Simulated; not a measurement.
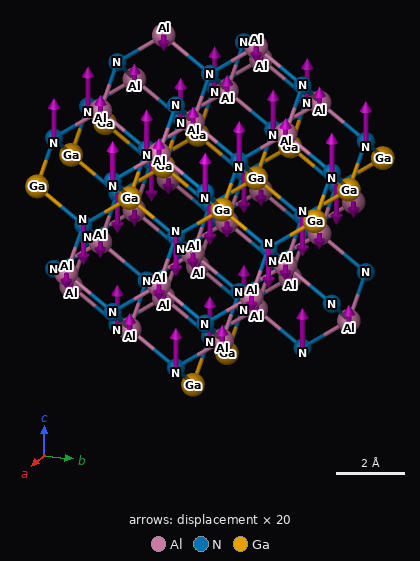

A relaxation of crystalline Al2GaN3 (a generated structure, set up in I-4m2). The starting structure is drawn; purple arrows show the displacements (the part carried along by the change of the cell is left out), magnified 20 times.

A ball-and-stick model of the atoms within 5.8 Å of the atom that moves most (axes of the conventional cell (2 times the calculation's cell)), seen from a free direction. Lengths and directions refer to the drawn axes.

The calculation used DFT, PBE, plane waves, PAW.

The input:
```yaml
crystal:
  lattice:
    - [-1.4702109602, 1.4702109602, 6.2375768383]
    - [1.4702109602, -1.4702109602, 6.2375768383]
    - [1.4702109602, 1.4702109602, -6.2375768383]
  atoms:
    - { symbol: Al, position: [0.8333333333, 0.8333333333, 0.0] }
    - { symbol: "N", position: [0.25, 0.75, 0.5] }
    - { symbol: Al, position: [0.1666666667, 0.1666666667, 0.0] }
    - { symbol: "N", position: [0.5833333333, 0.0833333333, 0.5] }
    - { symbol: Ga, position: [0.5, 0.5, 0.0] }
    - { symbol: "N", position: [0.9166666667, 0.4166666667, 0.5] }
kpoints:
  mp_grid: { grid: [10, 10, 10] }
hamiltonian:
  xc: pbe
scf:
  occupations: { method: fermi_dirac, width: 0.02 }
relax:
  f_tol: 0.005
  cell: {}
output:
  write_density: true
  write_potential: true
  elf: true
  volumetric_format: npy
```

Command:
```bash
dft run input.yaml --threads 4 --pin off --max-ram 6451MiB --backend cpu --events-out ev --progress --plain --runs-dir out
```

Atoms of which element are displaced furthest, and by how much?

Nitrogen: up to 0.064 Å, against 0.025 Å for aluminium.

Describe the change and its energy.

The largest moves relative to the cell, 0.064 Å, are those of N4 and N6. N6 goes along −c. By element the largest moves are N 0.064 Å, Al 0.025 Å. Ga stays in place. The volume changes by +22.6 %, with a = b 2.940 → 3.151 Å (+7.2 %), c 12.475 → 13.321 Å (+6.8 %). Among the contacts that change: Ga5–N6 1.801 → 1.965 Å, Al1–N2 1.801 → 1.913 Å. Among the angles between lasting bonds that change: Ga5–N4–Ga5 109.5° → 106.6°, N4–Ga5–N4 109.5° → 106.6°, N4–Al3–N4 109.5° → 111.5°. The space group stays I-4m2 (No. 119). Over 7 accepted moves (9 points after the start) the energy falls by 1.962 eV per cell of the calculation. Largest force component: 2 eV/Å at the start, 0.00069 eV/Å at the end. Pressure: 58.16 GPa at the start and 0.01 GPa at the end. At 2 points the geometry stayed and the basis and grid were re-selected for the new cell (energy shift of 98.3 meV per cell of the calculation at most each time).

Cost: the PBE relaxation behind this (6 atoms in its input) needed 41 s of wall time on 4 threads of Arm Neoverse V2, with a peak memory of 0.54 GiB. The host was shared, so the time is rough. The program was a development build.
